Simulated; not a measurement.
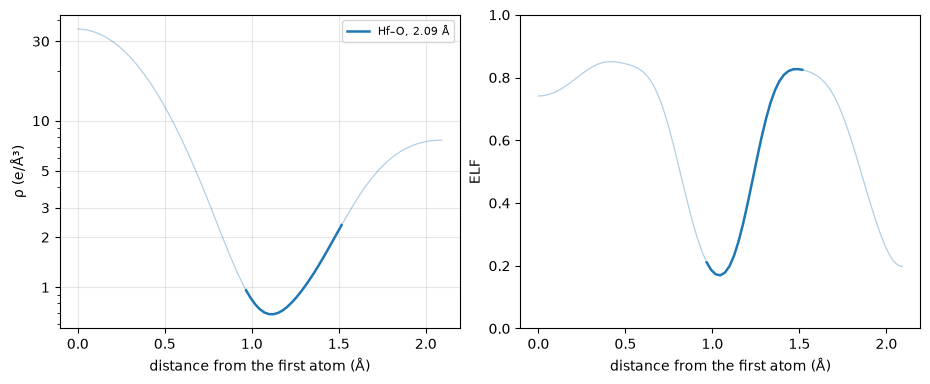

Figure 1: HfO₂. Valence charge density (pseudo) and electron localisation function along straight lines between neighbouring atoms. Thin, pale parts lie inside the atomic spheres.

Space group P4₂/mnm; started from the rutile prototype, which need not be the ambient phase; changed on purpose from its base cell (uniaxial z strain +1.0%); computed pressure about −3 GPa in this cell.

Theory: DFT, r2SCAN, plane waves, PAW.

In a PAW calculation such maps are meaningful between the atoms, not at the nuclei.

What can be read from the curves?

Answer. Hf–O (2.09 Å): ρ is about 0.74 e/Å³ halfway; the ELF peaks at about 0.85 in the valence shell of O, 0.6 Å from its nucleus, and drops to about 0.15 between the two atoms (no shared electron pair shows on this line).

Cost: the r2SCAN single point behind this (6 atoms in its input) took 8.5 s (wall time) on 2 threads of AMD EPYC 7R13 (Zen 3), with a peak memory of 0.73 GiB. The host was shared, so the time is rough. The program was a development build.
